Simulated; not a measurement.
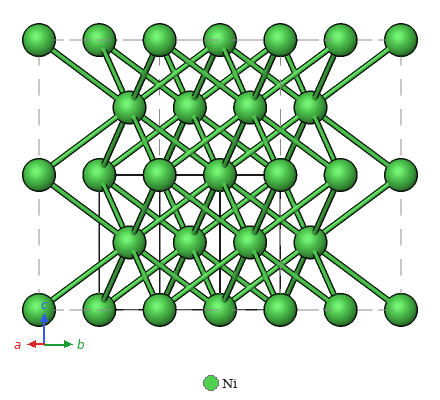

Ni (Im-3m, No. 229): the end point of a relaxation with DFT, BLYP, plane waves (420 eV) with PAW, scalar-relativistic; the starting structure was generated, so it need not be a known form of this composition.

```cif
data_structure
_symmetry_space_group_name_H-M 'Im-3m'
_symmetry_Int_Tables_number 229
_cell_length_a 2.8429
_cell_length_b 2.8429
_cell_length_c 2.8429
_cell_angle_alpha 90.000
_cell_angle_beta 90.000
_cell_angle_gamma 90.000
_cell_volume 22.98
loop_
_atom_site_label
_atom_site_type_symbol
_atom_site_symmetry_multiplicity
_atom_site_Wyckoff_symbol
_atom_site_fract_x
_atom_site_fract_y
_atom_site_fract_z
_atom_site_occupancy
Ni1 Ni 2 a 0.00000 0.00000 0.00000 1
```

What will a dark-field STEM-like image along [210] show? Simulation: incoherent imaging, intensity Z^1.6 per atom, probe width 0.91 Å, thin sample. Shot noise was added.

The columns repeat on a centred rectangular net of 1.27 × 2.84 Å (plane group c2mm). All columns are alike (Ni). The shortest distance between visible columns is 1.27 Å in projection. Along the beam the structure repeats every 6.36 Å (by the cell; the image doesn't show it).

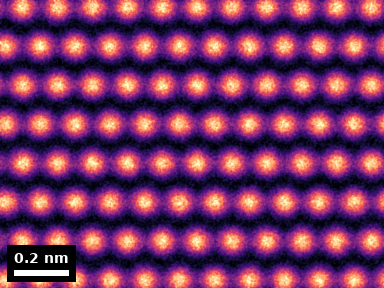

The simulated image.

Timing: the BLYP relaxation behind this took 3.2 s of wall time on 2 threads of Intel Xeon 6975P-C (Granite Rapids). The command was `dft run input.yaml --threads 2 --pin off --max-ram 5120MiB --backend cpu --events-out ev --progress --plain --runs-dir out`. The host was shared, so the time is rough. The program was a development build.
